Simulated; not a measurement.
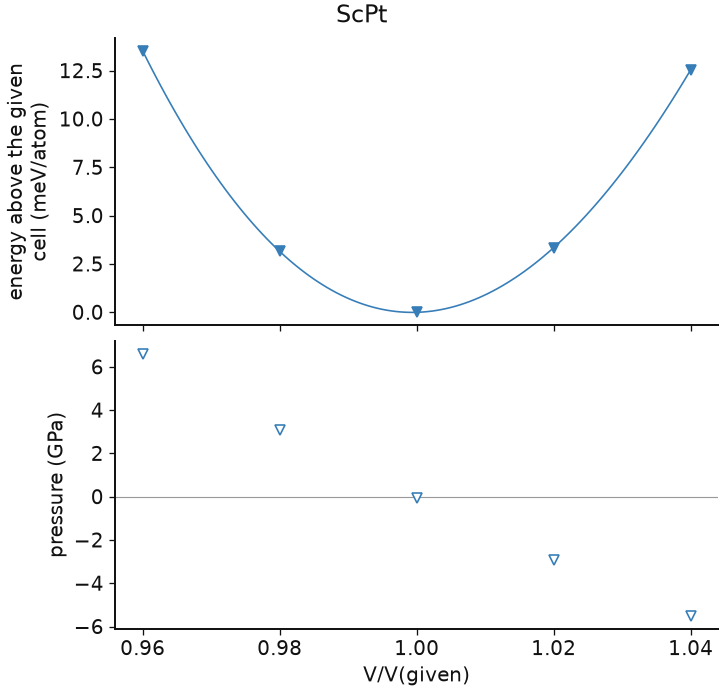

Plotted: energy above the given cell and pressure against V/V(given) for ScPt, space group Pm-3m (No. 221) (cell built by us, not taken from a database).

Cell as given: a = 3.262 Å, b = 3.262 Å, c = 3.262 Å, α = 90.00°, β = 90.00°, γ = 90.00°; 2 atoms.

Method: plane-wave density functional theory, PAW datasets, Gaussian smearing 0.05 eV: equation of state, the given cell scaled in volume with shape and atoms relaxed at each volume (as far as symmetry leaves them free); third-order Birch-Murnaghan fit. Level: PBEsol, no spin polarisation.

```tsv
setting	value
PAW set	soft_2
wave cutoff	420 eV
k mesh	10×10×10
symmetry use	detected
```

V(given) is 17.35 Å³/atom.

Give the fitted equation-of-state parameters.

A third-order Birch–Murnaghan fit gives V0 = 17.34 Å³/atom, B0 = 150 GPa and B′ = 4.2.

How does the pressure vary with V/V(given)?

It falls from 6.6 GPa at V/V(given) 0.96 to −5.5 GPa at 1.04, and changes sign near 1.00.

Is there a gap?

No, the levels on the k mesh show a metal at every point.

Run times: 5 of the runs behind this (PBEsol single point; inputs of 2 atoms) needed 1.2 to 3 s of wall time each (median 1.2 s), on 4 threads (processor not recorded). The program was a development build.
